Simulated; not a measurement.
## Mending a single-point calculation on AgI

System: AgI (Fm-3m, 2 atoms in the cell).
Method of the first run: DFT, PBE, plane waves, PAW.

The structure is a generated one, with these elements put on the sites of a known structure type; it need not be a known phase. Text and figures count atoms from 1; the logs count them from 0 in places.

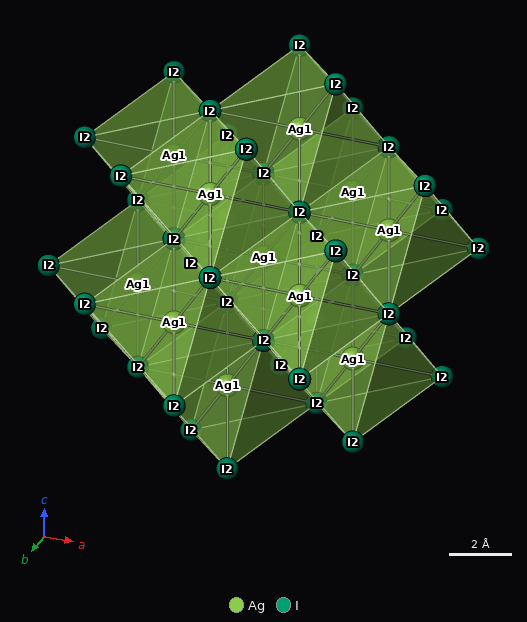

Figure 1. The input geometry (polyhedral view of the cell 4 times as large as that of the calculation, set on its symmetry axes, seen at an oblique angle; polyhedra are completed across the faces of the cell; atoms are numbered from 1 in the order of the input).

## Input file, the first run
```yaml
crystal:
  lattice:
    - [0.0, 3.120794, 3.120794]
    - [3.120794, 0.0, 3.120794]
    - [3.120794, 3.120794, 0.0]
  atoms:
    - { symbol: Ag, position: [0.5, 0.5, 0.5] }
    - { symbol: I, position: [0.0, 0.0, 0.0] }
  symmetry: { tolerance: 0.0003 }
kpoints:
  mp_grid: { grid: [5, 5, 5], shift: [0, 0, 0] }
magnetization:
  spin_polarized: false
scf:
  max_iter: 100
hamiltonian:
  pseudopotentials: { kind: paw }
  xc: pbe
basis:
  ecutwfc: 420
output:
  forces: true
  stress: true
  eigenvalues: true
```

Command:
```bash
dft run input.yaml --threads 1 --pin off --max-ram 2560MiB --backend cpu --events-out ev --progress --plain --runs-dir out
```

Hardware: 1 thread of Arm Neoverse V2, 128 GiB of memory available, shared host.

## Output (the first run)
```
Error: YAML parse error: `scf.occupations.method` is required: fixed only where the cell keeps a band gap throughout the run, explicit beside scf.occupations.values (under evaluate: without them), else a smearing such as fermi_dirac (scf.occupations.width is optional; its entry in the input reference gives the default)
```

Diagnose this run and give a change of the input that cures it.

Answer. The input was spoiled on purpose: no occupation method (`scf.occupations`). The program refused the input: “YAML parse error: `scf.occupations.method` is required: fixed only where the cell keeps a band gap throughout the run, explicit beside scf.occupations.values (under evaluate: without them), else a smearing such as fermi_dirac (scf.occupations.width is optional; its entry in the input reference gives the default)”

A run of the same system that converges differs from this input as follows (lines with − go, lines with + come):
```diff
-  max_iter: 100
+  occupations: { method: fermi_dirac }
```

## Output, shortened to warnings, some set-up lines, iterations and results (the second run)
```
Basis set: ecut = 420 eV, 1243 PW (Γ), exchange–correlation on 60×60×60 points (8 copies of the dense FFT grid, shifted against one another)
Symmetry: 48 space group operations
k-points: 10 of 125
Initial density: superposition of atomic densities (neutral atoms: chi_scale 0, normalization atom), corrected by the library's trained network
[...]
SCF iter   1: F=—  HF=-15103.801795 eV  |F-HF|=—  |Δ(HF+E_count)|=         —  Δρ=5.69e-4  dr2=2.89e-4  ethr=1.77e-3  ⟨swp⟩=6.2  Hψ=1034  notcnv=0
SCF iter   2: F=—  HF=-15103.801695 eV  |F-HF|=—  |Δ(HF+E_count)|=   1.00e-4  Δρ=3.04e-4  dr2=4.33e-5  ethr=8.03e-7  ⟨swp⟩=3.0  Hψ=528  notcnv=0
SCF iter   3: F=—  HF=-15103.801719 eV  |F-HF|=—  |Δ(HF+E_count)|=   2.37e-5  Δρ=1.51e-4  dr2=9.84e-6  ethr=1.20e-7  ⟨swp⟩=2.0  Hψ=387  notcnv=0
SCF iter   4: F=—  HF=-15103.801725 eV  |F-HF|=—  |Δ(HF+E_count)|=   6.16e-6  Δρ=5.76e-5  dr2=6.76e-7  ethr=2.73e-8  ⟨swp⟩=2.1  Hψ=315  notcnv=0
SCF iter   5: F=-15103.801730 eV  HF=-15103.801730 eV  |F-HF|=2.59e-8  |Δ(HF+E_count)|=   5.07e-6  Δρ=5.08e-6  dr2=1.17e-8  ethr=1.88e-9  ⟨swp⟩=2.0  Hψ=312  notcnv=0
SCF iter   6: F=-15103.801730 eV  HF=-15103.801730 eV  |F-HF|=1.20e-9  |Δ(HF+E_count)|=   3.34e-8  Δρ=7.49e-7  dr2=1.91e-10  ethr=3.26e-11  ⟨swp⟩=3.1  Hψ=918  notcnv=0
SCF 1 converged in 6 iterations: F = -15103.801730 eV  dr2 = 1.91e-10
SCF converged after 6 iterations
Free energy (F): -15103.801730 eV
Harris-Foulkes:  -15103.801730 eV  (|F-HF|=1.20e-9)
Internal energy: -15103.800941 eV  (E = F + TS)
E sigma→0 (E₀):  -15103.801336 eV
Entropy (-TS):   -0.000789 eV (-0.395 meV/atom)
Fermi energy:    8.809777 eV
--- Per-component energies (eV) ---
  E_band       = -719.188352
  E_kinetic    = 715.874621
  E_local      = -4826.381240  (includes V_loc(G=0)·N_el)
  E_nonlocal   = -7.617186
  E_hartree    = 2295.953796
  E_xc         = -310.750021
  E_vxc        = -360.491118  (∫ρ·V_xc dr)
  E_paw        = -8721.150701  (= ΣΔE_a)
  E_vpaw       = -832.481263  (= ΣTr[D̂ρ^β])
  E_aug_tail   = 0.000316  (compensation charges beyond the density's cutoff)
  E_ewald      = -4249.730525
  E_smearing   = -0.000789  (= −TS)
  E_closure    = -0.000000  (closes the sum)
  Σ components = -15103.801730   (vs F -15103.801730, Δ=0.00e0)
--- Forces (eV/Å), atoms counted from 1 ---
  atom   1  Ag     0.00000000    -0.00000000    -0.00000000
  atom   2  I     -0.00000000     0.00000000    -0.00000000
  max |Σ_I F_I| component: 1.15e-28 eV/Å
--- Stress (GPa, compression-positive) ---
       -1.168142       0.000000       0.000000
        0.000000      -1.168142       0.000000
       -0.000000      -0.000000      -1.168142
  P = ⅓ Tr σ = -1.1681 GPa (-11.681 kbar)
```

## The two runs side by side

```tsv
quantity	the first run	the second run
outcome	refused	converged
free energy per atom (eV)	–	−7551.9009
pressure (GPa)	–	−1.17
volume per atom (Å³)	–	30.39
largest force (eV/Å)	–	0.000
SCF iterations	–	6
irreducible k-points	–	10
plane waves at Γ	–	1243
```
